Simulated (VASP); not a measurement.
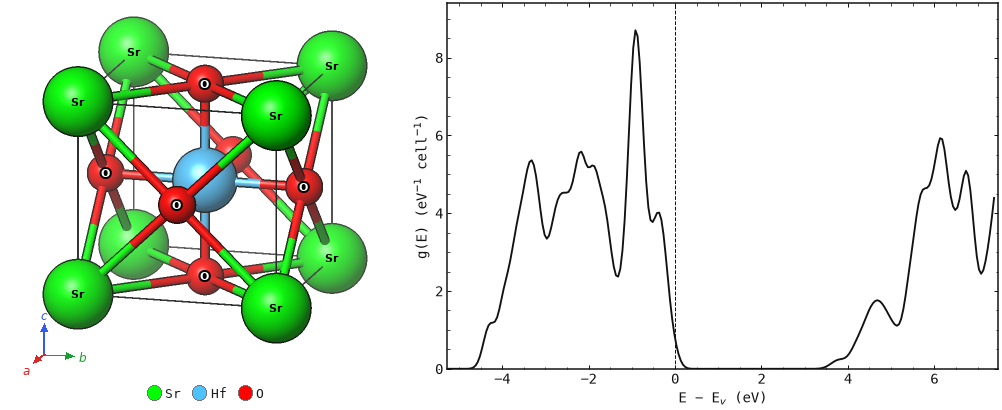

Density of states, beside the structure. Energies are counted from the top of the valence band. The curve is built from the levels of the k mesh with Gaussians 0.3 eV wide, which also blur the band edges.

The VASP input:

INCAR:
```
ENCUT = 520.000000
SIGMA = 0.020000
EDIFF = 1.00e-07
GGA = PE
PREC = Accurate
IBRION = -1
ISIF = 2
ISMEAR = -1
NBANDS = 27
NELM = 120
NSW = 0
LASPH = .TRUE.
LCHARG = .FALSE.
LWAVE = .FALSE.
LREAL = .FALSE.
```

KPOINTS:
```
KPOINTS created by Atomic Simulation Environment
0
Gamma
6 6 6
0 0 0
```

POSCAR:
```
Sr Hf O
 1.0000000000000000
     4.2210132226999999    0.0000000000000000    0.0000000000000000
     0.0000000000000000    4.2210132226999999    0.0000000000000000
     0.0000000000000000    0.0000000000000000    4.0770560294999996
 Sr  Hf  O
   1   1   3
Cartesian
  0.0000000000000000  0.0000000000000000  0.0000000000000000
  2.1105066113499995  2.1105066113499995  2.0385280147499993
  2.1105066113499995  2.1105066113499995  0.0000000000000000
  2.1105066113499995  0.0000000000000000  2.0385280147499993
  0.0000000000000000  2.1105066113499995  2.0385280147499993
```

System: SrHfO3, space group P4/mmm (No. 123), 5 atoms in the cell, cubic perovskite type, epitaxial (xy) strain +2.5%.

Method: DFT, PBE, plane waves, PAW, 6×6×6 k mesh, 520 eV cutoff, Fermi-Dirac smearing of 0.02 eV (VASP).

**Is there a gap at the Fermi level, and how wide?**

There is a gap; over the k points computed it is 3.56 eV (indirect; the smallest direct gap is 3.87 eV).

**How wide is the upper valence band?**

The upper group of valence states starts about 4.5 eV under the valence-band top, with a gap beneath it; it holds about 18 electrons a cell.

Spin-orbit coupling is left out, which matters for Hf.
